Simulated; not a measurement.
**Mending a single-point calculation on WSe2**

System: WSe2 (R3m, 3 atoms in the cell).
Method of run A: DFT, PBEsol, plane waves, PAW, no spin polarisation.

The structure was built on a prototype by a generator. The run did not end well. The geometry comes from this level: r2scan-rvv10. Text and figures count atoms from 1; the logs count them from 0 in places.

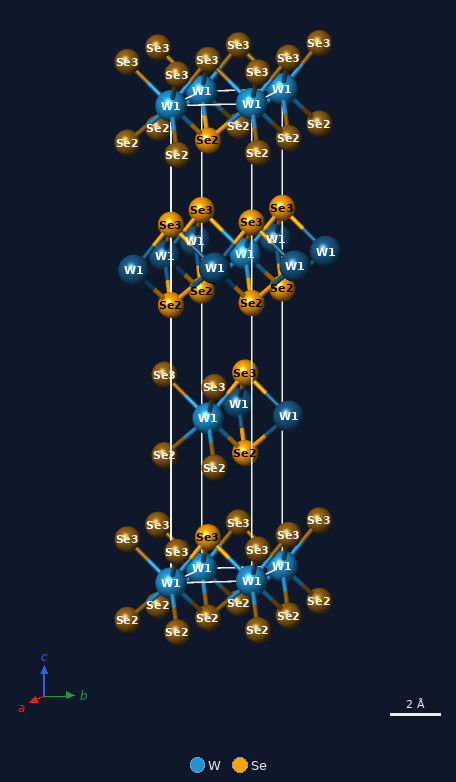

**Figure 1.** The structure (ball-and-stick view of the cell 3 times as large as that of the calculation, set on its symmetry axes, seen slightly off an axis; neighbours outside the cell are drawn fainter; atoms are numbered from 1 in the order of the input).

## Input, run A
```yaml
crystal:
  lattice:
    - [1.6510739566, 0.9532479933, 6.5796479446]
    - [-1.6510739566, 0.9532479933, 6.5796479446]
    - [0.0, -1.9064959866, 6.5796479446]
  atoms:
    - { symbol: W, position: [-1.83143e-05, -1.83143e-05, -1.83143e-05] }
    - { symbol: Se, position: [0.4176504316, 0.4176504316, 0.4176504316] }
    - { symbol: Se, position: [0.2490345494, 0.2490345494, 0.2490345494] }
kpoints:
  mp_grid: { grid: [6, 6, 6] }
hamiltonian:
  xc: pbesol
scf:
  occupations: { method: fixed }
  n_extra_bands: 4
  max_iter: 5
output:
  forces: true
  stress: true
  eigenvalues: true
```

Command:
```bash
dft run input.yaml --threads 4 --pin off --max-ram 3686MiB --backend cpu --events-out ev --progress --plain --runs-dir out
```

Hardware: 4 threads of an x86-64 CPU, shared host.

## Output, shortened to warnings, some set-up lines, iterations and results (run A)
```
Error: did not converge after 5 iterations: dr2 = 1.01e-6 (threshold 1.00e-7), under the density mixer `msr1`, which `scf.mixing.algorithm: auto` chose by the deck's other keys (type `scf.mixing.algorithm: msr1` to keep it); at k-index 24, counted from 0 in this SCF's own list of k-points, the highest band that the last eigensolve's fill by count filled, 12.109656 eV, and the lowest that it left …
Basis set: ecut = 420 eV, 1239 PW (Γ), FFT grids on a1−a3, a2−a3, a3, exchange–correlation on 48×48×96 points (8 copies of the dense FFT grid, shifted against one another)
Symmetry: 6 space group operations
k-points: 32 of 216 (time reversal used)
Initial density: superposition of atomic densities (neutral atoms: chi_scale 0, normalization atom), corrected by the library's trained network
[...]
SCF iter   1: F=—  HF=-21106.750202 eV  |F-HF|=—  |Δ(HF+E_count)|=         —  Δρ=5.04e-3  dr2=1.28e-2  ethr=1.77e-3  ⟨swp⟩=4.8  Hψ=3067  notcnv=0  defer=54
SCF iter   2: F=—  HF=-21106.751238 eV  |F-HF|=—  |Δ(HF+E_count)|=   1.04e-3  Δρ=2.69e-3  dr2=1.62e-3  ethr=2.78e-5  ⟨swp⟩=2.3  Hψ=1483  notcnv=0  defer=62
SCF iter   3: F=—  HF=-21106.752097 eV  |F-HF|=—  |Δ(HF+E_count)|=   8.59e-4  Δρ=1.42e-3  dr2=4.66e-4  ethr=3.52e-6  ⟨swp⟩=3.6  Hψ=4847  notcnv=0
SCF iter   4: F=—  HF=-21106.752489 eV  |F-HF|=—  |Δ(HF+E_count)|=   3.93e-4  Δρ=1.08e-4  dr2=1.34e-5  ethr=1.01e-6  ⟨swp⟩=2.8  Hψ=4189  notcnv=0
SCF iter   5: F=—  HF=-21106.752493 eV  |F-HF|=—  |Δ(HF+E_count)|=   3.87e-6  Δρ=3.17e-5  dr2=1.01e-6  ethr=2.91e-8  ⟨swp⟩=2.5  Hψ=2737  notcnv=0
[...]
```

What went wrong, and how is the input to be mended?

Some settings of this run were drawn to be unusual or wrong. The run did not converge: “did not converge after 5 iterations: dr2 = 1.01e-6 (threshold 1.00e-7), under the density mixer `msr1`, which `scf.mixing.algorithm: auto` chose by the deck's other keys (type `scf.mixing.algorithm: msr1` to keep it) …” Its last values aren't those of a finished run. Likely cause: The residual was still falling when the limit of 5 iterations cut the run off.

A run of the same system that converges differs from this input as follows (lines with − go, lines with + come):
```diff
-  max_iter: 5
```

## Output, shortened to warnings, some set-up lines, iterations and results (run B)
```
Basis set: ecut = 420 eV, 1239 PW (Γ), FFT grids on a1−a3, a2−a3, a3, exchange–correlation on 48×48×96 points (8 copies of the dense FFT grid, shifted against one another)
Symmetry: 6 space group operations
k-points: 32 of 216 (time reversal used)
Initial density: superposition of atomic densities (neutral atoms: chi_scale 0, normalization atom), corrected by the library's trained network
[...]
SCF iter   1: F=—  HF=-21106.750202 eV  |F-HF|=—  |Δ(HF+E_count)|=         —  Δρ=5.04e-3  dr2=1.28e-2  ethr=1.77e-3  ⟨swp⟩=4.8  Hψ=3067  notcnv=0  defer=54
SCF iter   2: F=—  HF=-21106.751238 eV  |F-HF|=—  |Δ(HF+E_count)|=   1.04e-3  Δρ=2.69e-3  dr2=1.62e-3  ethr=2.78e-5  ⟨swp⟩=2.3  Hψ=1483  notcnv=0  defer=62
SCF iter   3: F=—  HF=-21106.752097 eV  |F-HF|=—  |Δ(HF+E_count)|=   8.60e-4  Δρ=1.42e-3  dr2=4.67e-4  ethr=3.52e-6  ⟨swp⟩=2.3  Hψ=1143  notcnv=0  defer=64
SCF iter   4: F=—  HF=-21106.752489 eV  |F-HF|=—  |Δ(HF+E_count)|=   3.92e-4  Δρ=1.07e-4  dr2=1.28e-5  ethr=1.02e-6  ⟨swp⟩=2.0  Hψ=1216  notcnv=0  defer=64
SCF iter   5: F=—  HF=-21106.752493 eV  |F-HF|=—  |Δ(HF+E_count)|=   4.07e-6  Δρ=2.97e-5  dr2=1.00e-6  ethr=2.78e-8  ⟨swp⟩=2.0  Hψ=1492  notcnv=0  defer=1
SCF iter   6: F=—  HF=-21106.752494 eV  |F-HF|=—  |Δ(HF+E_count)|=   5.55e-7  Δρ=1.35e-5  dr2=1.99e-7  ethr=2.17e-10  ⟨swp⟩=7.6  Hψ=4631  notcnv=0
SCF iter   7: F=-21106.752494 eV  HF=-21106.752494 eV  |F-HF|=2.66e-8  |Δ(HF+E_count)|=   6.45e-8  Δρ=5.74e-6  dr2=2.98e-8  ethr=2.17e-10  ⟨swp⟩=5.0  Hψ=3625  notcnv=0
SCF 1 converged in 7 iterations: F = -21106.752494 eV  dr2 = 2.98e-8
SCF converged after 7 iterations
Free energy (F): -21106.752494 eV
Harris-Foulkes:  -21106.752494 eV  (|F-HF|=2.66e-8)
Internal energy: -21106.752494 eV  (E = F + TS)
E sigma→0 (E₀):  -21106.752494 eV
Fermi energy:    12.426297 eV
--- Per-component energies (eV) ---
  E_band       = -865.789689
  E_kinetic    = 689.092078
  E_local      = -5902.453571  (includes V_loc(G=0)·N_el)
  E_nonlocal   = -1180.960596
  E_hartree    = 2828.563867
  E_xc         = -472.703531
  E_vxc        = -435.922325  (∫ρ·V_xc dr)
  E_paw        = -12172.351369  (= ΣΔE_a)
  E_vpaw       = 307.323473  (= ΣTr[D̂ρ^β])
  E_aug_tail   = -0.001259  (compensation charges beyond the density's cutoff)
  E_ewald      = -4898.176807
  E_core_change = 2.238693  (= ΣΔE_core)
  E_smearing   = -0.000000  (= −TS)
  E_closure    = -0.000000  (closes the sum)
  Σ components = -21106.752494   (vs F -21106.752494, Δ=0.00e0)
--- Forces (eV/Å), atoms counted from 1 ---
  atom   1  W      0.00000000     0.00000000     0.00146924
  atom   2  Se    -0.00000000    -0.00000000    -0.03891587
  atom   3  Se     0.00000000    -0.00000000     0.03746272
  max |Σ_I F_I| component: 1.61e-5 eV/Å
--- Stress (GPa, compression-positive) ---
       -2.054301       0.000000       0.000000
        0.000000      -2.054301      -0.000000
        0.000000       0.000000      -0.254595
  P = ⅓ Tr σ = -1.4544 GPa (-14.544 kbar)
```

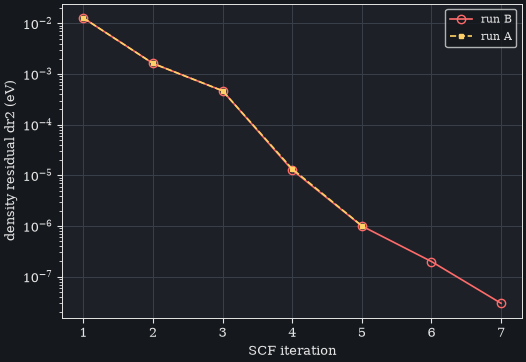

**Figure 2.** Convergence of the two runs: density residual dr2 against the SCF iteration. Run B takes 7 iterations in all, and run A stops after 5.

## The two runs side by side

| quantity | run A | run B |
| --- | --- | --- |
| outcome | not converged | converged |
| free energy per atom (eV) | – | −7035.5842 |
| gap on the mesh (eV) | – | 1.05 |
| pressure (GPa) | – | −1.45 |
| volume per atom (Å³) | – | 20.71 |
| largest force (eV/Å) | – | 0.039 |
| SCF iterations | – | 7 |
| irreducible k-points | – | 32 |
| plane waves at Γ | – | 1239 |
| wall time (shared host) | 3.1 s | 4.4 s |

Notes on run B: Spin–orbit coupling is left out, which matters for W.
